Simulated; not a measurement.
# P: geometry relaxation

The run: geometry relaxation of P (1 atom in the cell). Method and program: DFT, PBE, all-electron LAPW, scalar-relativistic, no spin polarisation.

It belongs to a series of runs on one base structure; here: simple_hexagonal relaxed under pressure, LAPW.

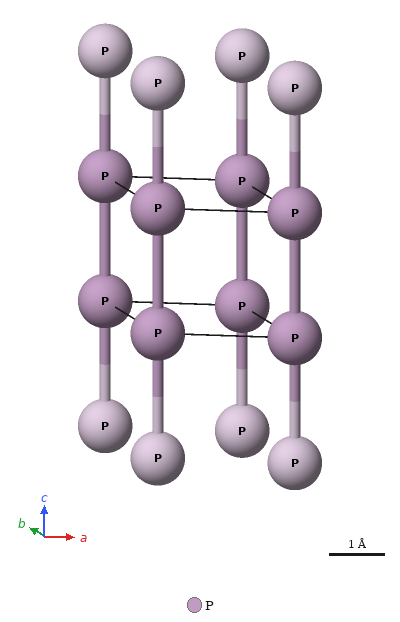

Fig. 1: The structure as given in the input (ball-and-stick view of the cell of the calculation, seen slightly off an axis; neighbours outside the cell are drawn fainter).

Input file
```yaml
crystal:
  lattice:
    - [2.5235573043, 0.0, 0.0]
    - [-1.2617786522, 2.1854647334, 0.0]
    - [0.0, 0.0, 2.3585826246]
  atoms:
    - { symbol: P, position: [0.0, 0.0, 0.0] }
kpoints:
  mp_grid: { grid: [17, 17, 16] }
scf:
  occupations: { method: fermi_dirac, width: 0.05 }
hamiltonian:
  xc: pbe
  pseudopotentials: { kind: all_electron, lapw: { basis_error: 0.0005 } }
output:
  forces: true
  stress: true
  eigenvalues: true
relax:
  f_tol: 0.005
  max_steps: 12
  cell: { p_target: 15.0, stress_tol: 0.03 }
```

Launch command:
```bash
dft run input.yaml --threads 1 --pin off --max-ram 3584MiB --backend cpu --events-out ev --progress --plain --runs-dir out
```

The program's output
```
The last accepted step is kept in [file] (removed where the run ends without a failure and the disk answers)
LAPW: plane waves up to 8.011 Å⁻¹, error target 5.0e-4 eV per atom; small_component_spin mean_spin; P in spheres of 1.144 Å, 13 of its electrons in bands, Dirac shells [] (how accurate: hamiltonian.pseudopotentials.lapw.basis_error, Limitations)
Engine: dft, x86_64-unknown-linux-gnu
Pseudopotentials: kind: all_electron
Pseudopotential: P, LAPW, valence charge 13, lapw/all_electron/scalar/gaussian/P, Koelling and Harmon's equation, gaussian nucleus
Functional definition: PBE
  parameter kappa = 0.804
  parameter beta = 0.06672455060314922
  exchange = pbe_x(kappa = kappa, mu = beta*pi^2/3)
  correlation = pbe_c(beta = beta)
Crystal: 1 atoms, lattice volume = 13.008 Å³
Basis set: ecut = 244.4969534644547 eV, 109 PW (Γ), exchange–correlation at level 2
Bands: 11, of which v1, the nominal top of the filled ones, is band 7 counted from 1 (6 counted from 0)
Symmetry: 24 space group operations
Space group: P6/mmm (ITA 191), of the structure as read, at distance tolerance 2.4e-5 Å
k-points: 297 of 4624
Non-local potential: P, projectors of the file, none
Initial density: superposition of atomic densities (chi_scale 0.1, normalization cell)
Initial wavefunctions: plane waves of lowest kinetic energy (no species holds an atomic orbital)
Functional: x = pbe(κ = 0.804, μ = 0.2195149727645171), c = pbe(β = 0.06672455060314922)
iter 1 solved again at ethr=3.23e-4 eV; its pass at ethr=1.00e-1 eV (dr2=4.20e-2 eV) is discarded
SCF iter   1: F=—  HF=-9308.463833 eV  |F-HF|=—  |Δ(HF+E_count)|=         —  Δρ=2.40e-2  dr2=4.21e-2  ethr=3.23e-4  ⟨swp⟩=2.9  Hψ=23513  notcnv=0
preconditioner: auto → none  [metal: Δε(μ)=0.007 eV  Ē_g=16.426 eV  σ=0.050 eV  W_gap=0.04  n_scr=2 (ndim 8)  ℏωp=23.0 eV  f_vac=0.000  D(μ)=0.44/eV (n_scr^D=0)  sad-step TF]
SCF iter   2: F=—  HF=-9308.462492 eV  |F-HF|=—  |Δ(HF+E_count)|=   1.34e-3  Δρ=1.58e-2  dr2=2.03e-2  ethr=3.23e-4  ⟨swp⟩=2.0  Hψ=8776  notcnv=0
iter 3 solved again at ethr=7.24e-7 eV; its pass at ethr=1.56e-4 eV (dr2=9.41e-5 eV) is discarded
SCF iter   3: F=—  HF=-9308.462910 eV  |F-HF|=—  |Δ(HF+E_count)|=   4.18e-4  Δρ=1.08e-3  dr2=9.37e-5  ethr=7.24e-7  ⟨swp⟩=2.0  Hψ=15277  notcnv=0
SCF iter   4: F=—  HF=-9308.462927 eV  |F-HF|=—  |Δ(HF+E_count)|=         —  Δρ=1.59e-4  dr2=1.34e-6  ethr=7.21e-7  ⟨swp⟩=2.0  Hψ=8751  notcnv=0
the basis was enlarged: its passes take 133.2 KiB over the memory plan, 1 of 1 planned eigensolver slots
SCF iter   5: F=—  HF=-9308.462930 eV  |F-HF|=—  |Δ(HF+E_count)|=   3.68e-6  Δρ=2.32e-5  dr2=2.43e-8  ethr=1.03e-8  ⟨swp⟩=3.0  Hψ=9438  notcnv=0
SCF iter   6: F=-9308.462931 eV  HF=-9308.462931 eV  |F-HF|=2.53e-10  |Δ(HF+E_count)|=   5.41e-8  Δρ=1.40e-6  dr2=1.30e-10  ethr=1.87e-10  ⟨swp⟩=3.0  Hψ=9471  notcnv=0
SCF 1 converged in 6 iterations: F = -9308.462931 eV  dr2 = 1.30e-10
relax step   1: F+E_penalty+E_count = -9308.46293055 eV  Δ(F+E_penalty+E_count) = +0.000e0 eV  max|allowed force component| = 0.000e0 eV/Å  Δτ_max = 0.0000 Å  P = +15.060 GPa  Ω = 13.008 Å³  (6 SCF iters, accepted)
Crystal: 1 atoms, lattice volume = 13.011 Å³
Basis set: ecut = 244.45547047423057 eV, 109 PW (Γ), exchange–correlation at level 2
Initial density: handed on by an earlier stage of this run
Initial wavefunctions: those handed on with the density
iter 1 solved again at ethr=3.23e-11 eV; its pass at ethr=1.00e-1 eV (dr2=4.20e-9 eV) is discarded
SCF iter   1: F=—  HF=-9308.463241 eV  |F-HF|=—  |Δ(HF+E_count)|=         —  Δρ=7.97e-6  dr2=9.11e-9  ethr=3.23e-11  ⟨swp⟩=5.3  Hψ=20803  notcnv=0
preconditioner: auto → none  [metal: Δε(μ)=0.065 eV  Ē_g=16.421 eV  σ=0.050 eV  W_gap=0.29  n_scr=2 (ndim 8)  ℏωp=23.0 eV  f_vac=0.000  D(μ)=0.45/eV (n_scr^D=0)]
SCF iter   2: F=-9308.463241 eV  HF=-9308.463241 eV  |F-HF|=8.17e-10  |Δ(HF+E_count)|=   1.27e-8  Δρ=3.05e-6  dr2=1.22e-9  ethr=3.23e-11  ⟨swp⟩=2.0  Hψ=8736  notcnv=0
SCF 2 converged in 2 iterations: F = -9308.463241 eV  dr2 = 1.22e-9
relax step   2: F+E_penalty+E_count = -9308.46324148 eV  Δ(F+E_penalty+E_count) = -3.109e-4 eV  max|allowed force component| = 0.000e0 eV/Å  Δτ_max = 0.0000 Å  P = +15.021 GPa  Ω = 13.011 Å³  (2 SCF iters, accepted)
iter 1 solved again at ethr=9.37e-12 eV; its pass at ethr=1.00e-1 eV (dr2=1.22e-9 eV) is discarded
SCF iter   1: F=—  HF=-9308.463241 eV  |F-HF|=—  |Δ(HF+E_count)|=         —  Δρ=3.05e-6  dr2=1.22e-9  ethr=9.37e-12  ⟨swp⟩=3.0  Hψ=17266  notcnv=0
SCF iter   2: F=-9308.463241 eV  HF=-9308.463241 eV  |F-HF|=2.42e-10  |Δ(HF+E_count)|=   1.02e-8  Δρ=1.30e-6  dr2=1.99e-10  ethr=9.36e-12  ⟨swp⟩=2.0  Hψ=8733  notcnv=0
SCF 3 converged in 2 iterations: F = -9308.463241 eV  dr2 = 1.99e-10
relax step   3: F+E_penalty+E_count = -9308.46324148 eV  Δ(F+E_penalty+E_count) = -3.734e-9 eV  max|allowed force component| = 0.000e0 eV/Å  Δτ_max = 0.0000 Å  P = +15.021 GPa  Ω = 13.011 Å³  stress off target by 2.86e-2 GPa  SCF on the basis re-selected at this cell (its energy is not comparable with the rows above)  (2 SCF iters)
```

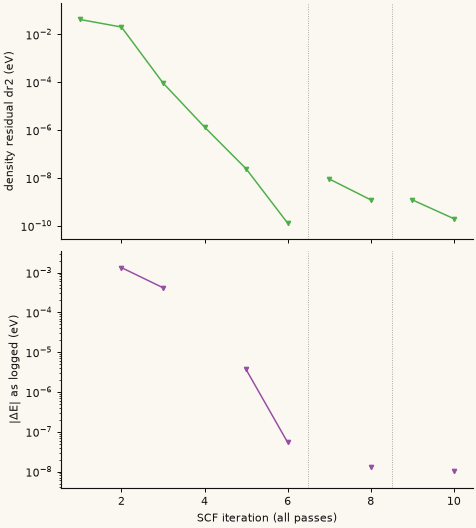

Fig. 2: Convergence of the self-consistent field: density residual dr2 and size of the energy change against the SCF iteration. The dotted lines part the SCF passes of the relaxation: geometry steps, rejected trials and re-solves on a re-selected basis. The passes take 6, 2 and 2 iterations.

```
basis re-selected at this cell: Δ(F+E_penalty+E_count) = -3.734e-9 eV, ΔP = -0.000 GPa vs the last step (what re-selecting the basis moved, after the strain that the cell walked since its last selection, with what the two solves' SCF thresholds leave and, on support functions, any second-order correction that the steps lacked; it is no measure of the basis error at this ecutwfc). This SCF's stress stands 2.86e-2 GPa from its target on what of the cell is left free (relax.cell.stress_tol is 3.00e-2 GPa) and its largest allowed force component is 0.00e0 eV/Å (relax.f_tol is 5.00e-3 eV/Å): within both
SCF converged after 2 iterations
Free energy (F): -9308.463241 eV
Harris-Foulkes:  -9308.463241 eV  (|F-HF|=2.42e-10)
Internal energy: -9308.459708 eV  (E = F + TS)
E sigma→0 (E₀):  -9308.461475 eV
Entropy (-TS):   -0.003533 eV (-3.533 meV/atom)
Fermi energy:    14.591200 eV
--- Per-component energies (eV) ---
  E_band       = -906.047932
  E_kinetic    = 9344.853384
  E_xc         = -632.838511
  E_electrostatic = -18020.474582  (all electrons and nuclei)
  E_smearing   = -0.003533  (= −TS)
  E_closure    = 0.000000  (closes the sum)
  E_atoms      = -9303.624264  (free atoms, spherical and without spin; not in F)
  Σ components = -9308.463241   (vs F -9308.463241, Δ=0.00e0)
  Basis errors (estimates in eV, not in F): energy 2.6e-4 per atom: plane waves 2.4e-4 (1.3e-4 summed), levels above the bands 2.9e-134, relativity 2.0e-9, radial functions 1.9e-5, core shells 1.6e-12; eigenvalues (radial functions only) 3.4e-6; not estimated: angular momenta, meshes, grids; target (lapw.basis_error) 5.0e-4; muffin-tin radii P 1.144 Å
--- Forces (eV/Å), atoms counted from 1 ---
  atom   1  P     -0.00000000    -0.00000000     0.00000000
  max |Σ_I F_I| component: 4.11e-33 eV/Å
--- Stress (GPa, compression-positive) ---
       15.028580      -0.000000       0.000000
       -0.000000      15.028580       0.000000
        0.000000       0.000000      15.005711
  P = ⅓ Tr σ = 15.0210 GPa (150.210 kbar)
--- Band table (eV; the first three rows and the last of 297) ---
  k-point 0: bands = ["-154.9835", "-105.4869", "-105.4869", "-105.4601", "-3.2081", "20.0825", "21.1228", "21.5682", "21.5682", "26.1029", "26.1029"]
  k-point 1: bands = ["-154.9835", "-105.4869", "-105.4869", "-105.4604", "-3.1111", "18.0519", "21.6416", "21.6416", "23.0992", "26.1777", "26.1777"]
  k-point 2: bands = ["-154.9834", "-105.4869", "-105.4869", "-105.4613", "-2.8210", "15.6163", "21.8602", "21.8602", "25.3351", "26.3988", "26.3988"]
  k-point 296: bands = ["-154.9819", "-105.4897", "-105.4892", "-105.4673", "10.4500", "10.4582", "10.8342", "12.3031", "17.1513", "18.3909", "34.4382"]
--- Relaxed structure (2 steps of the walk, 2 accepted, 1 SCFs on fresh bases) ---
  F+E_penalty+E_count = -9308.46324148 eV   max|allowed force component| = 0.000e0 eV/Å   (the final SCF, on the basis selected at the relaxed cell)
  cell:  # Å, volume = 13.0112 Å³
    - [2.523817242256, 2.8870457137249085e-11, 0.0]
    - [-1.2619086211530026, 2.1856898462884455, 0.0]
    - [0.0, 0.0, 2.35869707305885]
  atoms:
    - { symbol: P, position: [0.0, 0.0, 0.0] }
```

Trajectory as extended XYZ (Å, eV, eV/Å), 3 frames, from step=1 to step=3
```
1
Lattice="2.5236 0.0000 0.0000 -1.2618 2.1855 0.0000 0.0000 0.0000 2.3586" Properties=species:S:1:pos:R:3:forces:R:3 step=1 energy=-9308.46293 pressure_GPa=15.06
P     0.0000    0.0000    0.0000    0.0000   0.0000   0.0000
1
Lattice="2.5238 0.0000 0.0000 -1.2619 2.1857 0.0000 0.0000 0.0000 2.3587" Properties=species:S:1:pos:R:3:forces:R:3 step=2 energy=-9308.46324 pressure_GPa=15.02
P     0.0000    0.0000    0.0000    0.0000   0.0000   0.0000
1
Lattice="2.5238 0.0000 0.0000 -1.2619 2.1857 0.0000 0.0000 0.0000 2.3587" Properties=species:S:1:pos:R:3:forces:R:3 step=3 energy=-9308.46324 pressure_GPa=15.02
P     0.0000    0.0000    0.0000    0.0000   0.0000   0.0000
```

Key numbers

| quantity | value |
| --- | --- |
| outcome | converged |
| space group (tolerance 0.01 Å) | P6/mmm (191) |
| electrons in bands | 13 |
| free energy | −9308.4632 eV |
| Fermi energy | 14.591 eV |
| pressure | 15.02 GPa |
| final volume | 13.01 Å³ |
| largest force (length of the vector) at the end | under 0.001 eV/Å |
| final cell | a = 2.524 Å, b = 2.524 Å, c = 2.359 Å, α = 90.00°, β = 90.00°, γ = 120.00° |
| hardware | 1 thread of Intel Xeon (Granite Rapids), 64 GiB of memory available, shared host |
| wall time | 13 s |
| peak memory | 0.35 GiB |

Remarks

The cell was relaxed to the target pressure of the input; what is minimised is then the enthalpy E + pV.
